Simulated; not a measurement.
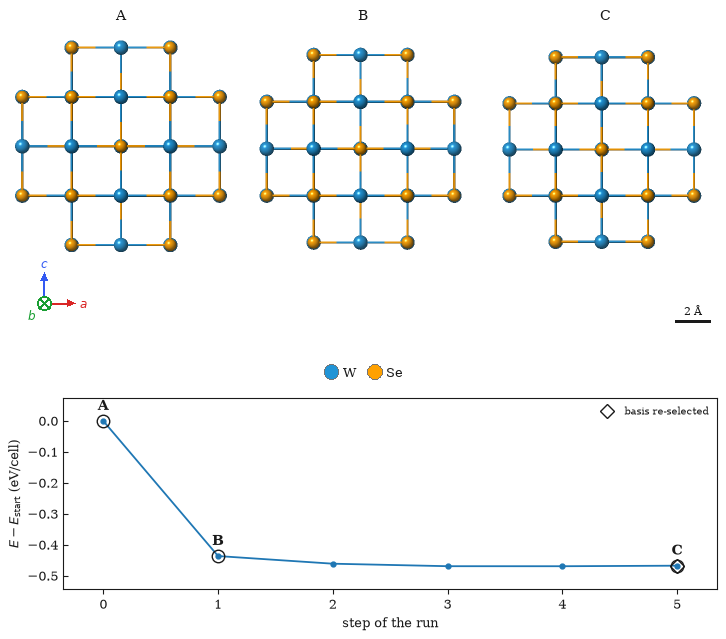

Frames of a relaxation of a crystal of WSe (built on the rock salt type), marked on the history of the run. Style: ball-and-stick. Shown: the conventional cell (4 times the calculation's cell), along the b axis. Lengths and directions refer to the drawn axes.

Case: no spin polarisation.

Theory: DFT r2SCAN+U, scalar-relativistic, plane waves, PAW.

Input
```yaml
crystal:
  lattice:
    - [0.0, 2.8530058079, 2.8530058079]
    - [2.8530058079, 0.0, 2.8530058079]
    - [2.8530058079, 2.8530058079, 0.0]
  atoms:
    - { symbol: W, position: [0.0, 0.0, 0.0] }
    - { symbol: Se, position: [0.5, 0.5, 0.5] }
basis:
  ecutwfc: 500
kpoints:
  mp_grid: { grid: [12, 12, 12] }
hamiltonian:
  xc: r2scan
  hubbard: { sites: [{ species: W, l: d, u_eff: 6.2 }] }
scf:
  occupations: { method: gaussian, width: 0.1 }
output:
  forces: true
  stress: true
  eigenvalues: true
relax:
  adjacent_minimum: "off"
  f_tol: 0.01
  max_steps: 60
  cell: { stress_tol: 0.05 }
```

Launched with:
```bash
dft run input.yaml --threads 1 --pin off --max-ram 2560MiB --backend cpu --events-out ev --progress --plain --runs-dir out
```

Describe the path.

No atom moves by more than 0.005 Å relative to the cell. The drawn cell changes as follows: a = b = c 5.706 → 5.334 Å (−6.5 %); the volume changes by −18.3 %. Some distances before and after: W1–Se2 2.853 → 2.667 Å. The space group stays Fm-3m (No. 225). The energy falls by 0.467 eV per cell of the calculation in 4 accepted moves (5 points after the start). All forces vanish by symmetry, so only the cell relaxes. The pressure goes from −14.47 to −0.02 GPa. The SCF was repeated once at an unchanged geometry on a basis and grid sized afresh for the cell, which shifted the energy by 1.7 meV per cell of the calculation at most. Energy changes below include the shifts from bases selected anew. From step 0 to 1: volume −14.1 %, energy −0.436 eV per cell of the calculation. From step 1 to 5: volume −4.8 %, energy −31.1 meV per cell of the calculation.

Run time: the r2SCAN+U cell relaxation behind this (2 atoms in its input) needed 54 s of wall time on one thread of virtual AMD Turin (Zen 5), with a peak memory of 0.62 GiB. The host was shared, so the time is rough. The program was a development build.
